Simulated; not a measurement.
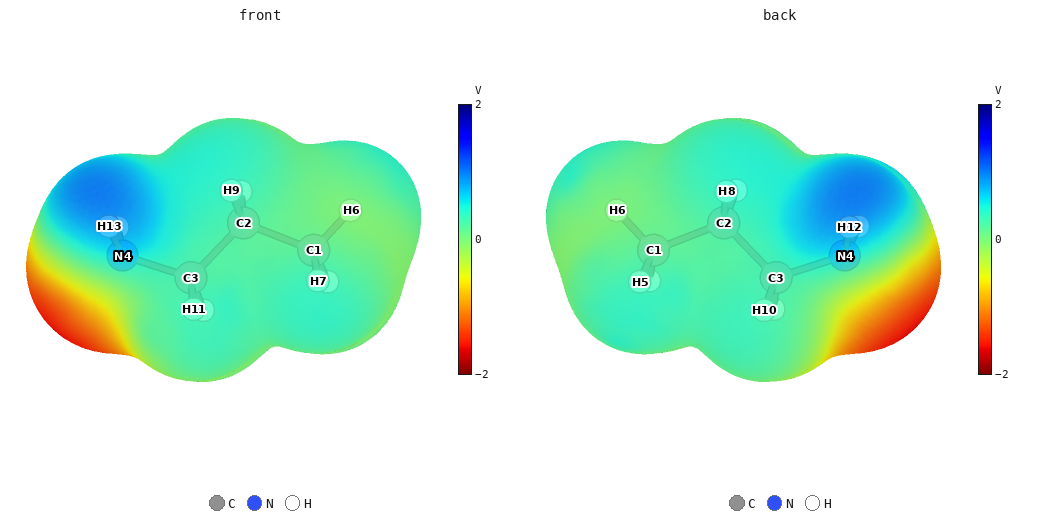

*C3H9N (SMILES CCCN). The molecular electrostatic potential painted on the density surface at 0.001 e/bohr³, seen from the front and from behind; red is negative and blue positive.*

Geometry: PBE0-D4/def2-TZVP.

These are results of RKS PBE0-D4/def2-TZVPP, not measurements.

```csv
atom,x (Å),y (Å),z (Å)
C,-1.0809,1.2270,-0.5609
C,-0.4234,0.2236,0.3708
C,0.7221,-0.5322,-0.2901
N,1.4049,-1.5124,0.5359
H,-1.4909,0.7326,-1.4462
H,-1.8989,1.7583,-0.0698
H,-0.3608,1.9740,-0.9068
H,-1.1676,-0.4992,0.7266
H,-0.0435,0.7356,1.2631
H,0.3483,-1.0448,-1.1837
H,1.4684,0.1856,-0.6494
H,0.7508,-2.2132,0.8642
H,1.7920,-1.0695,1.3609
```

> Describe the electrostatic potential map.

The most negative region (about −1.6 V) lies over N4, the most positive (about +1.0 V) over H12 and H13. N4 is a likely acceptor of a hydrogen bond.

The PBE0-D4/def2-TZVPP single point behind this (13 atoms in its input) took 1.9 s of wall time on 4 threads of Arm Neoverse V2. The host was shared, so the time is rough. The program was a development build.
